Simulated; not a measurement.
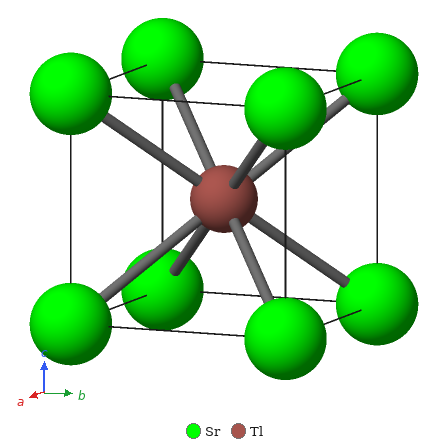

System: SrTl, space group Pm-3m (No. 221) (cell built by us, not taken from a database). The picture shows the cell.

The given structure:
```
CELL_PARAMETERS angstrom
4.11566 0.00000 0.00000
0.00000 4.11566 0.00000
0.00000 0.00000 4.11558
ATOMIC_POSITIONS crystal
Sr 0.00000 0.00000 0.00000
Tl 0.50000 0.50000 0.50000
```

Method: harmonic phonon frequencies at the irreducible points of a q mesh with atoms at rest in the given cell, q in fractions of the reciprocal cell vectors, no long-range term at q = 0, imaginary frequencies are negative, the first points where there are many; plane waves with PAW datasets. Level: PBE, no spin polarisation.

| setting | value |
| --- | --- |
| wave cutoff | 420 eV |
| k mesh | 14×14×14 |
| occupations | Fermi–Dirac |
| smearing width | 0.15 eV |
| pressure | 0 GPa |
| phonon method | linear response |
| q mesh | 2×2×2 |

Predict the phonon frequencies at several wave vectors (in fractions of the reciprocal vectors of the given cell).

No frequency is imaginary, so the structure is stable to these displacements at the wave vectors computed. The highest mode among the wave vectors computed lies at 111.3 cm⁻¹, at (0 −0.5 −0.5).

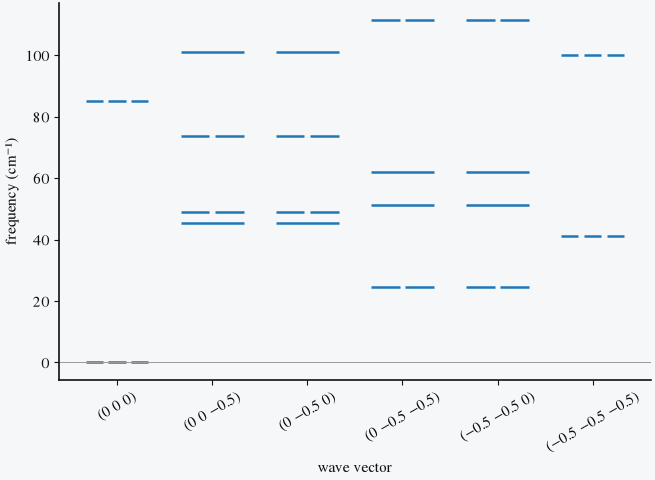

Imaginary frequencies are drawn as negative.

Limits of the calculation: metal sensitive to the k mesh.

The PBE phonon run behind this needed 19 min (wall time) on one thread of Arm Neoverse V2, with a peak memory of 1.6 GiB. Command: `dft run input.yaml --threads 1 --pin off --max-ram 2560MiB --backend cpu --events-out ev --progress --plain --runs-dir out`. The host was shared, so the time is rough. The program was a development build.
